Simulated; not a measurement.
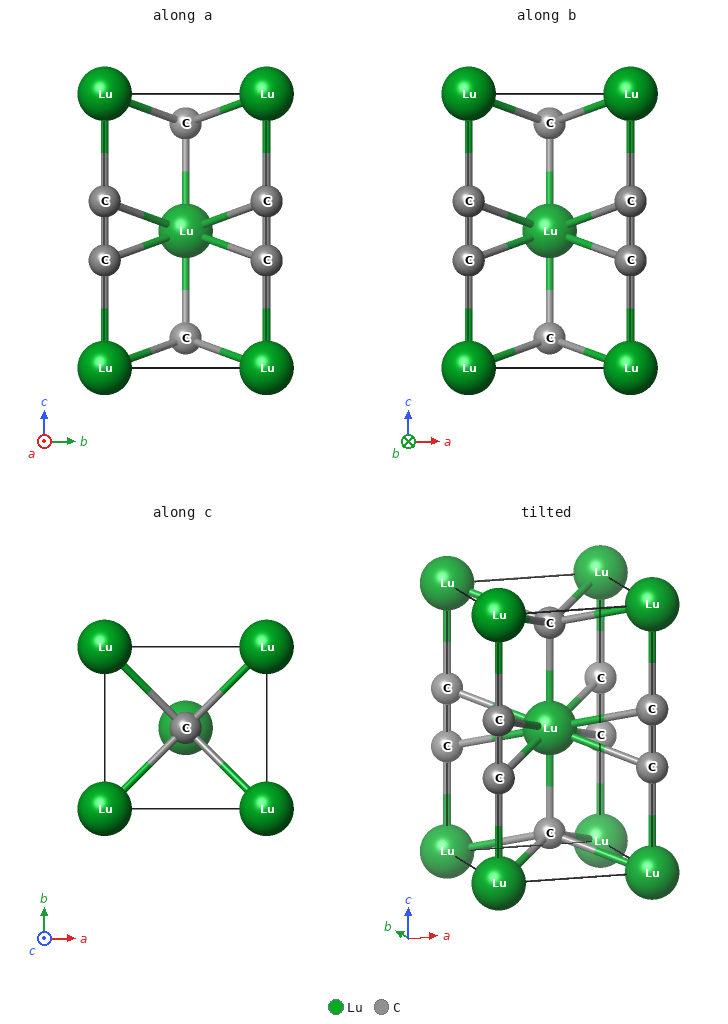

Crystal structure, ball-and-stick style, seen along the a axis, along the b axis, along the c axis and slightly off an axis. One conventional unit cell is framed, with atoms on its boundary repeated.

Lattice parameters: a = 3.570 Å, b = 3.570 Å, c = 6.045 Å, α = 90.00°, β = 90.00°, γ = 90.00°. Put a along x and b in the xy plane.

### Put the structure into a POSCAR file, with free fractional coordinates to two decimals.

```
Lu C
1.0
     3.570    0.000    0.000
     0.000    3.570    0.000
     0.000    0.000    6.045
Lu C
2 4
Direct
  0.00 0.00 0.00
  0.50 0.50 0.50
  0.00 0.00 0.39
  0.50 0.50 0.11
  0.50 0.50 0.89
  0.00 0.00 0.61
```

Its origin is a structure type filled with these elements by a generator (whether the compound takes this form wasn't checked). Earlier steps of the study may have refined or changed the cell and positions. A calculation with the program used it as input.

At this level of theory the cell isn't at rest (stretched, at -9 GPa), so its distances can differ from those at equilibrium, the more so the softer the solid.

Run time: the LDA single point behind this (3 atoms in its input) took 8.2 s (wall time) on 2 threads of Arm Neoverse V2, with a peak memory of 0.44 GiB. Command: `dft run input.yaml --threads 2 --pin off --max-ram 2662MiB --backend cpu --events-out ev --progress --plain --runs-dir out`. The host was shared, and the program was a development build.
